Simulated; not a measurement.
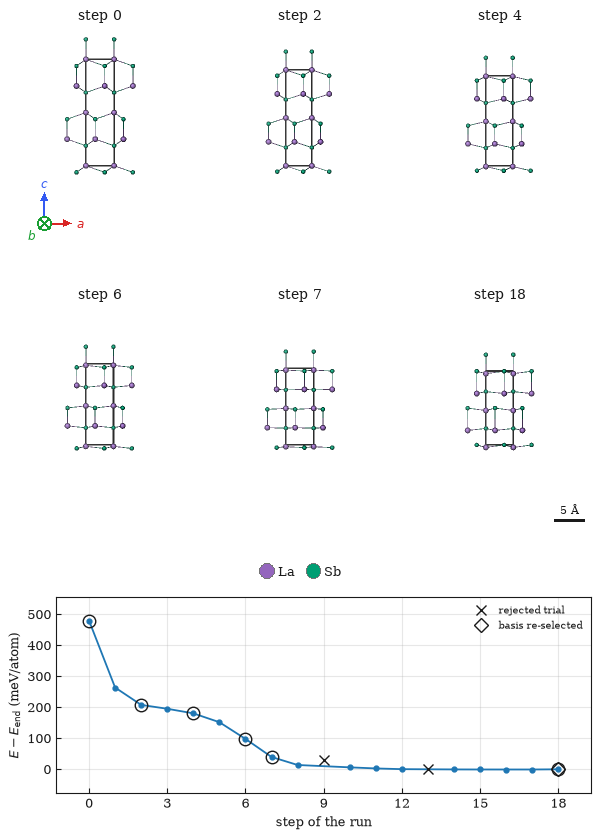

Frames of a relaxation of a crystal of LaSb (built on the 4H polytype type), marked on the history of the run. A ball-and-stick model of the cell of the calculation, seen along the b axis.

Level of theory: DFT, PBEsol, plane waves, PAW.

Input file:
```yaml
crystal:
  lattice:
    - [5.5105354247, 0.0, 0.0]
    - [-2.7552677123, 4.7722636662, 0.0]
    - [0.0, 0.0, 17.997408697]
  atoms:
    - { symbol: La, position: [0.0, 0.0, 0.0] }
    - { symbol: La, position: [0.3333333333, 0.6666666667, 0.25] }
    - { symbol: La, position: [0.0, 0.0, 0.5] }
    - { symbol: La, position: [0.6666666667, 0.3333333333, 0.75] }
    - { symbol: Sb, position: [0.0, 0.0, 0.1875] }
    - { symbol: Sb, position: [0.3333333333, 0.6666666667, 0.4375] }
    - { symbol: Sb, position: [0.0, 0.0, 0.6875] }
    - { symbol: Sb, position: [0.6666666667, 0.3333333333, 0.9375] }
kpoints:
  mp_grid: { grid: [6, 6, 2] }
hamiltonian:
  xc: pbesol
scf:
  occupations: { method: fermi_dirac, width: 0.03 }
relax:
  f_tol: 0.01
  cell: {}
  max_steps: 120
```

Command:
```bash
dft run input.yaml --threads 4 --pin off --max-ram 4608MiB --backend cpu --events-out ev --progress --plain --runs-dir out
```

What happens along the run?

Answer. The largest moves relative to the cell, 0.74 Å, are those of Sb6 and Sb8. Sb6 goes along +c. By element the largest moves are Sb 0.74 Å, La 0.70 Å. Cell: a = b 5.511 → 5.353 Å (−2.9 %), c 17.997 → 12.479 Å (−30.7 %). Volume −34.6 %. Among the contacts that change: La1–Sb7 5.624 → 3.035 Å, La2–Sb6 3.375 → 3.775 Å, La2–Sb5 3.375 → 3.108 Å, La1–Sb8 3.375 → 3.117 Å. New near contacts form: La1–Sb7 (5.62 → 3.03 Å), La3–Sb5 (5.62 → 3.03 Å). Bond angles that change, for instance: Sb6–La3–Sb7 109.5° → 82.5°, La2–Sb6–La3 109.5° → 82.5°, La1–Sb5–La2 109.5° → 83.9°. The space group stays P6_3mc (No. 186). Over 15 accepted moves (18 points after the start) the energy falls by 480 meV per atom. The largest force component goes from 0.092 to 0.0092 eV/Å. The pressure goes from −5.34 to −0.01 GPa. The line search rejected the trial steps at points 9, 13 of the run, counted from 0. The SCF was repeated once at an unchanged geometry on a basis and grid sized afresh for the cell, which shifted the energy by 0.6 meV per atom at most. Energy changes below include the shifts from bases selected anew. From step 0 to 2: Sb atoms move most (0.03 Å), volume −23.5 %, energy −272 meV per atom. From step 2 to 4: La and Sb atoms move most (0.11 Å), energy −27.3 meV per atom. From step 4 to 6: Sb atoms move most (0.17 Å), volume −4.9 %, energy −82.4 meV per atom. From step 6 to 7: La atoms move most (0.13 Å), volume −3.9 %, energy −58.3 meV per atom. From step 7 to 18: Sb atoms move most (0.43 Å), volume −6.4 %, energy −39.8 meV per atom.

```tsv
step	E − E(0), meV/atom	largest force component, eV/Å	pressure, GPa	volume, Å³/atom	note
0	0.00	0.0917	-5.34	59.161	
1	-215.97	0.0578	-3.05	51.284	
2	-272.08	0.0611	0.62	45.254	
3	-284.53	0.0849	0.35	45.235	
4	-299.36	0.1486	-0.11	45.287	
5	-327.89	0.2751	-0.24	44.442	
6	-381.77	0.4538	-0.37	43.069	
7	-440.09	0.4590	-0.29	41.368	
8	-465.96	0.4514	-0.34	40.267	
9	-450.92	1.1130	0.98	39.029	rejected
10	-473.56	0.1352	-0.38	39.986	
11	-477.06	0.0951	0.18	39.151	
12	-479.38	0.1115	-0.20	39.096	
13	-478.69	0.1806	-0.12	38.825	rejected
14	-480.26	0.0306	0.11	38.732	
15	-480.46	0.0074	0.07	38.663	
16	-480.49	0.0107	0.00	38.709	
17	-480.50	0.0092	0.00	38.708	
18	-479.85	0.0092	-0.01	38.708	same geometry, new basis
```

The PBEsol relaxation behind this (8 atoms in its input) took 4.9 min (wall time) on 4 threads of Intel Xeon at 2.7 GHz, with a peak memory of 1.2 GiB. The host was shared, so the time is rough. The program was a development build.
